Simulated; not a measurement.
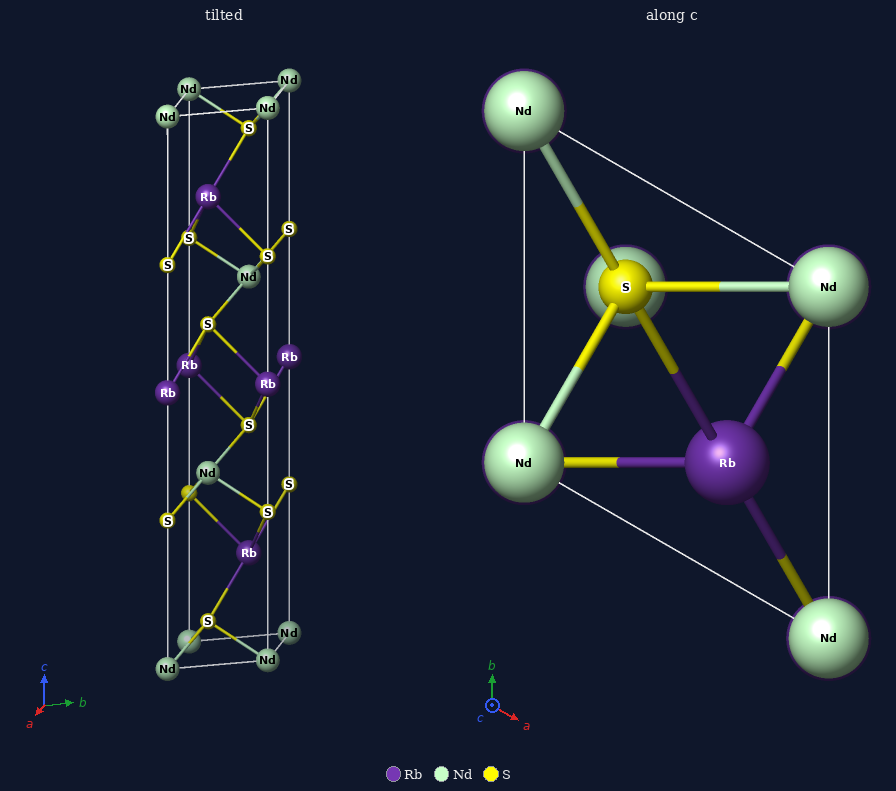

Ball-and-stick drawing of the structure, looking slightly off an axis and along the c axis. The frame is the conventional unit cell; atoms at its boundary are shown with their periodic copies.

Formula?

RbNdS$_{2}$. The cell holds 3 Rb, 3 Nd, 6 S, counting shared atoms by their share.

Which Bravais lattice does it have?

Rhombohedral (trigonal R) lattice; the crystal system is trigonal.

To which structure type does it belong?

Α-NaFeO₂ type.

Is the bonded network molecular, chain-like, layered or three-dimensional?

With all bonds counted the structure is a three-dimensional framework. Leaving out the bonds to Rb, what remains is NdS2 layers parallel to (001).

The model was built from a structure type known for this compound. Earlier steps of the study may have refined or changed the cell and positions. It went into a calculation with the program.

Cost: the PBE single point behind this (4 atoms in its input) took 31 s of wall time on 2 threads (processor not recorded). Command: `dft run input.yaml --threads 2 --pin off --max-ram 2662MiB --backend cpu --events-out ev --progress --plain --runs-dir out`. The program was a development build.
